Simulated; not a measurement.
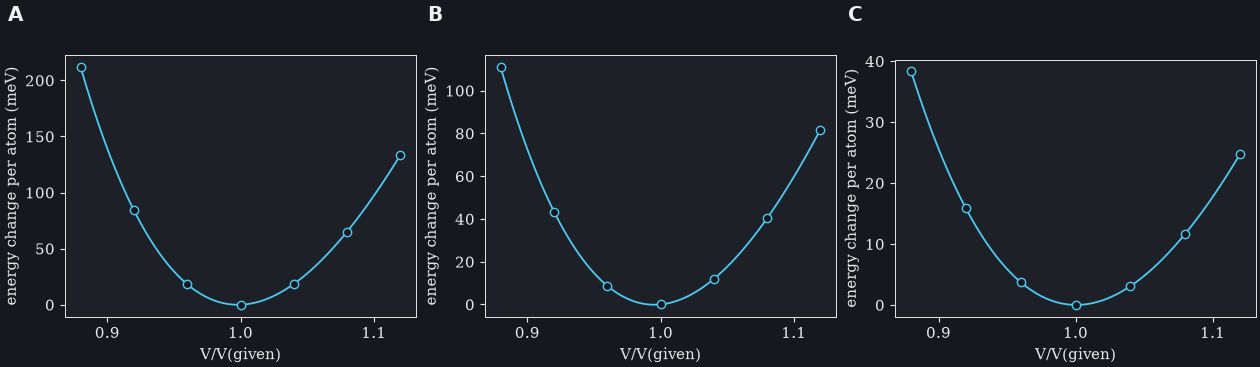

Each panel shows the energy change per atom against V/V(given) for one of these solids: Cl, Cmce (No. 64), 61.0 Å³/atom; Co, Pm-3m (No. 221), 12.2 Å³/atom; Pt, P6_3/mmc (No. 194), 15.9 Å³/atom.

How it was computed, with an electronic-structure code: plane-wave DFT, scalar-relativistic PAW made under PBE with cores redone for the functional, no dispersion; the given relaxed cell is scaled uniformly, energy at zero smearing counts from the unscaled cell, pressure at the given Fermi-Dirac smearing is positive in compression. Level: revPBE, no spin polarisation.

**Which panel belongs to which solid?**

A is Pt (energy change per atom from 0 meV to 212 meV, V0 15.88 Å³/atom, B0 232 GPa); B is Co (energy change per atom from 0 meV to 111 meV, V0 12.11 Å³/atom, B0 173 GPa); C is Cl (energy change per atom from 0.00 meV to 38.31 meV, V0 60.99 Å³/atom, B0 11.1 GPa).

For Cl, limits of the calculation: bonds stretch with the cell, so the curve is stiffer than the relaxed crystal; no dispersion: the cell expands far past the measured one.

For Co, limits of the calculation: held non-magnetic: a magnetic state may lie lower.

Cost: 21 timed runs behind this (revPBE equation of state) took 1 to 5.5 s of wall time each (median 2.4 s), on 2 threads of Arm Neoverse N1 (where recorded). Some hosts were shared, and the program was a development build.
